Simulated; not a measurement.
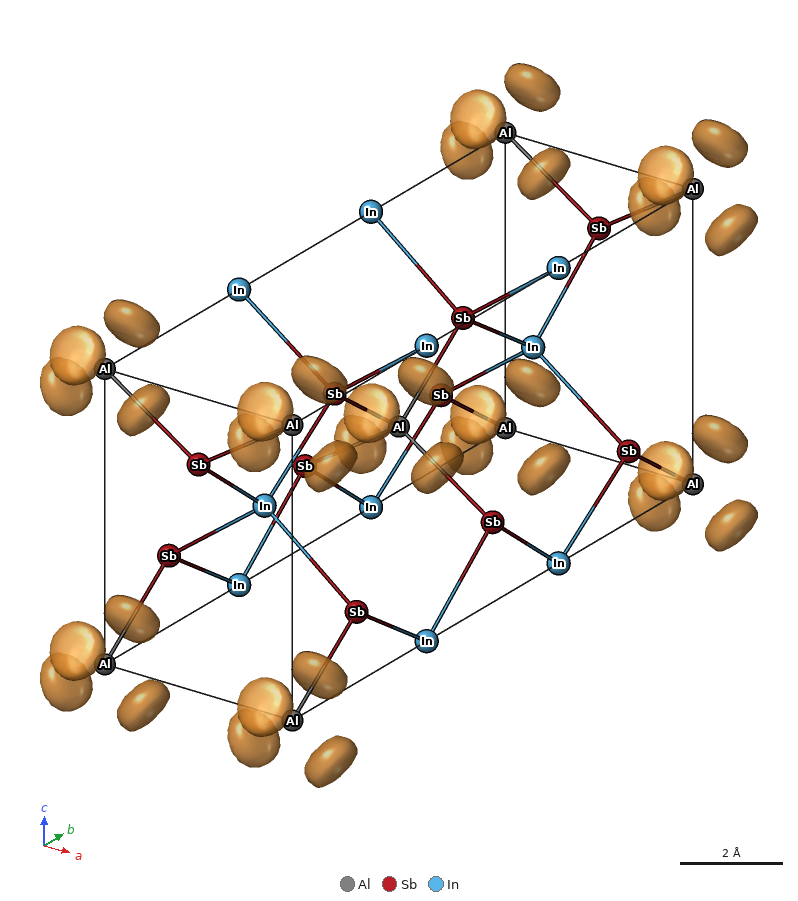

The picture shows: AlIn₂Sb₃. Isosurface of the electron localisation function at 0.8 (orange), seen at an oblique angle. Core shells and regions of very low density are left out. Sticks mark near contacts.

Space group Imm2; started from the ordered alloy on zincblende lattice prototype, which need not be the ambient phase.

Theory: DFT, PBE with spin-orbit coupling, plane waves, PAW.

Core electrons are frozen (PAW), and the valence fields are smoothed inside the atomic spheres.

```yaml
crystal:
  lattice:
    - [4.54387, 0.00000, 0.00000]
    - [0.00000, 13.61869, 0.00000]
    - [0.00000, 0.00000, 6.42338]
  atoms:
    - { symbol: Al, position: [0.50000, 0.50000, 0.49977] }
    - { symbol: Al, position: [0.00000, 0.00000, 0.99977] }
    - { symbol: Sb, position: [0.00000, 0.50000, 0.27103] }
    - { symbol: Sb, position: [0.50000, 0.00000, 0.77103] }
    - { symbol: In, position: [0.00000, 0.66470, 0.00026] }
    - { symbol: In, position: [0.50000, 0.16470, 0.50026] }
    - { symbol: Sb, position: [0.00000, 0.16030, 0.23934] }
    - { symbol: Sb, position: [0.50000, 0.66030, 0.73934] }
    - { symbol: In, position: [0.00000, 0.33530, 0.00026] }
    - { symbol: In, position: [0.50000, 0.83530, 0.50026] }
    - { symbol: Sb, position: [0.00000, 0.83970, 0.23934] }
    - { symbol: Sb, position: [0.50000, 0.33970, 0.73934] }
```

### Where are the electrons localised?

The surface consists of eight regions between bonded Al–Sb atoms (shared pairs), counted in one cell of 12 atoms. Regions shared between cells count once. Along the contacts the grid gives the following. Al–Sb (2.67 Å): the ELF is about 0.85 at the midpoint. In–Sb (2.82 Å): the ELF peaks at about 0.65 between the atoms.

Cost: the run behind this (6 atoms in its input) took 3.5 min on 4 threads of Arm Neoverse V1, with a peak memory of 3.2 GiB. Launch command: `dft run input.yaml --threads 4 --pin off --max-ram 6451MiB --backend cpu --events-out ev --progress --plain --runs-dir out`. The host was shared, and the program was a development build.
